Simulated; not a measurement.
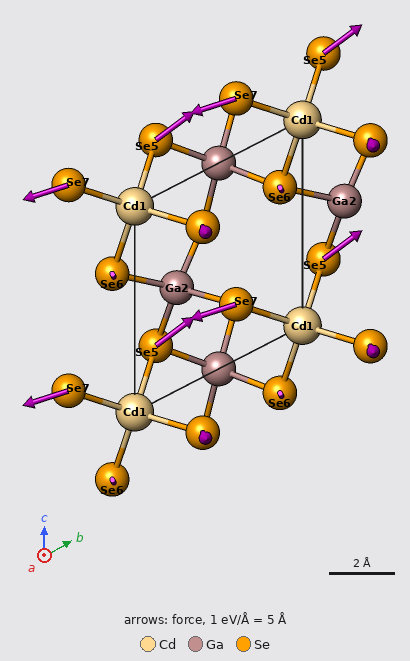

Starting geometry of solid CdGa$_{2}$Se$_{4}$ (a generated structure, set up in I-4) with the computed forces as purple arrows. A ball-and-stick model of the cell of the calculation, seen along the a axis.

The start is a swapped structure.

The calculation used DFT, PAW plane waves, r2SCAN. Settings: plane-wave cutoff 500 eV; k-point mesh 5 × 5 × 5; occupations gaussian; smearing width 0.0139 eV; no spin polarisation; cell and atoms relaxed; force threshold 0.03 eV/Å; at most 80 steps.

Question: What follows when this structure is relaxed?

Answer: It isn't relaxed: the largest force vector, on Se atoms, is 0.30 eV/Å. The final displacements follow the starting forces only in part (cosine between the two patterns 0.68). The energy falls by 81.2 meV per cell of the calculation in 4 accepted moves (5 points after the start). The largest force component goes from 0.3 to 0.0022 eV/Å. The pressure goes from −2.17 to −0.01 GPa. The SCF was repeated once at an unchanged geometry on a basis and grid sized afresh for the cell, which shifted the energy by 1.2 meV per cell of the calculation at most. The largest moves relative to the cell, 0.036 Å, are those of Se atoms. Ga and Cd stay in place. The drawn cell changes as follows: a = b 5.817 → 5.813 Å (−0.1 %), c 6.979 → 6.795 Å (−2.6 %), α 65.4° → 64.7°, β 65.4° → 64.7°; the volume changes by −4.2 %. Among the contacts that change: Ga–Se 2.469 → 2.423 Å. Among the angles between lasting bonds that change: Se–Ga–Se 116.6° → 119.7°. The space group stays I-4 (No. 82). The run took of the order of 9 core-minutes on a shared host.
